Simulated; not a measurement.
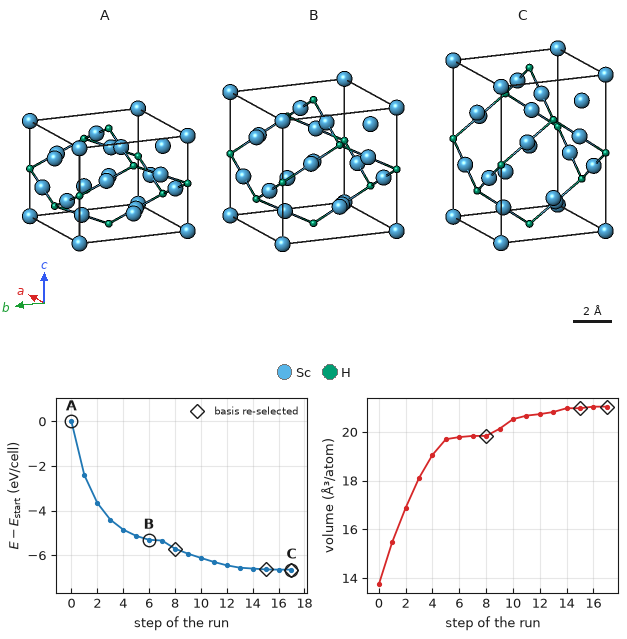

Frames of a relaxation of crystalline Sc₃H (a generated structure, set up in I4_1/amd) (coarse preliminary run), marked on the history of the run. Style: ball-and-stick. Shown: the conventional cell (2 times the calculation's cell), from a free direction. Lengths and directions refer to the drawn axes.

Theory: DFT PBE, scalar-relativistic, plane waves, PAW.

The input:
```yaml
crystal:
  lattice:
    - [-3.21486959, 3.21486959, 2.65888312]
    - [3.21486959, -3.21486959, 2.65888312]
    - [3.21486959, 3.21486959, -2.65888312]
  atoms:
    - { symbol: Sc, position: [0.375, 0.625, 0.75] }
    - { symbol: Sc, position: [0.875, 0.625, 0.25] }
    - { symbol: Sc, position: [0.375, 0.125, 0.75] }
    - { symbol: Sc, position: [0.375, 0.625, 0.25] }
    - { symbol: Sc, position: [0.75, 0.25, 0.5] }
    - { symbol: Sc, position: [0.0, 0.0, 0.0] }
    - { symbol: H, position: [0.5, 0.5, 0.0] }
    - { symbol: H, position: [0.25, 0.75, 0.5] }
basis:
  ecutwfc: 420
kpoints:
  mp_grid: { grid: [4, 4, 4] }
hamiltonian:
  xc: pbe
scf:
  occupations: { method: gaussian, width: 0.1 }
  lower_state_search: "off"
output:
  forces: true
  stress: true
  eigenvalues: true
relax:
  adjacent_minimum: "off"
  f_tol: 0.04
  max_steps: 70
  cell: { stress_tol: 0.4 }
```

Command:
```bash
dft run input.yaml --threads 1 --pin off --max-ram 2560MiB --backend cpu --events-out ev --progress --plain --runs-dir out
```

> What happens along the run?

After 14 accepted moves (17 points after the start) the energy has fallen by 6.640 eV per cell of the calculation. All forces vanish by symmetry, so only the cell relaxes. The pressure goes from 35.26 to 0.07 GPa. The SCF was repeated 3 times at an unchanged geometry on a basis and grid sized afresh for the cell, which shifted the energy by 0.365 eV per cell of the calculation at most. The atoms keep their places relative to the cell (all moves are under 0.005 Å). Cell: a = b 6.430 → 6.212 Å (−3.4 %), c 5.318 → 8.725 Å (+64.1 %). Volume +53.1 %. Among the contacts that change: Sc1–Sc5 2.561 → 3.622 Å, Sc1–Sc3 2.633 → 3.095 Å, Sc1–H7 1.739 → 1.898 Å, Sc1–Sc2 3.215 → 3.106 Å. Bond angles that change, for instance: Sc1–H7–Sc2 135.1° → 109.8°, Sc1–H7–Sc3 98.4° → 109.3°. The space group, which depends on the tolerance, stays I4_1/amd (No. 141). Energy changes below include the shifts from bases selected anew. From step 0 to 6: volume +44.0 %, energy −5.305 eV per cell of the calculation. From step 6 to 17: volume +6.3 %, energy −1.336 eV per cell of the calculation.

```json
{"step": "0", "E − E(0), meV/atom": "0.00", "pressure, GPa": "35.26", "volume, Å³/atom": "13.740", "note": ""}
{"step": "1", "E − E(0), meV/atom": "-301.11", "pressure, GPa": "20.12", "volume, Å³/atom": "15.482", "note": ""}
{"step": "2", "E − E(0), meV/atom": "-456.43", "pressure, GPa": "11.99", "volume, Å³/atom": "16.885", "note": ""}
{"step": "3", "E − E(0), meV/atom": "-549.98", "pressure, GPa": "6.77", "volume, Å³/atom": "18.115", "note": ""}
{"step": "4", "E − E(0), meV/atom": "-605.90", "pressure, GPa": "3.42", "volume, Å³/atom": "19.061", "note": ""}
{"step": "5", "E − E(0), meV/atom": "-641.01", "pressure, GPa": "1.24", "volume, Å³/atom": "19.704", "note": ""}
{"step": "6", "E − E(0), meV/atom": "-663.07", "pressure, GPa": "0.49", "volume, Å³/atom": "19.792", "note": ""}
{"step": "7", "E − E(0), meV/atom": "-666.99", "pressure, GPa": "-0.19", "volume, Å³/atom": "19.840", "note": ""}
{"step": "8", "E − E(0), meV/atom": "-712.64", "pressure, GPa": "2.57", "volume, Å³/atom": "19.840", "note": "same geometry, new basis"}
{"step": "9", "E − E(0), meV/atom": "-740.66", "pressure, GPa": "2.07", "volume, Å³/atom": "20.132", "note": ""}
{"step": "10", "E − E(0), meV/atom": "-764.40", "pressure, GPa": "1.21", "volume, Å³/atom": "20.526", "note": ""}
{"step": "11", "E − E(0), meV/atom": "-786.85", "pressure, GPa": "0.97", "volume, Å³/atom": "20.672", "note": ""}
{"step": "12", "E − E(0), meV/atom": "-805.98", "pressure, GPa": "0.86", "volume, Å³/atom": "20.735", "note": ""}
{"step": "13", "E − E(0), meV/atom": "-819.13", "pressure, GPa": "0.55", "volume, Å³/atom": "20.820", "note": ""}
{"step": "14", "E − E(0), meV/atom": "-823.99", "pressure, GPa": "-0.09", "volume, Å³/atom": "20.977", "note": ""}
{"step": "15", "E − E(0), meV/atom": "-829.02", "pressure, GPa": "0.25", "volume, Å³/atom": "20.977", "note": "same geometry, new basis"}
{"step": "16", "E − E(0), meV/atom": "-830.02", "pressure, GPa": "0.07", "volume, Å³/atom": "21.042", "note": ""}
{"step": "17", "E − E(0), meV/atom": "-830.05", "pressure, GPa": "0.07", "volume, Å³/atom": "21.042", "note": "same geometry, new basis"}
```

Run time: the PBE cell relaxation behind this (8 atoms in its input) took 80 s (wall time) on one thread of Arm Neoverse V2, with a peak memory of 0.44 GiB. The host was shared with other jobs. The program was a development build.
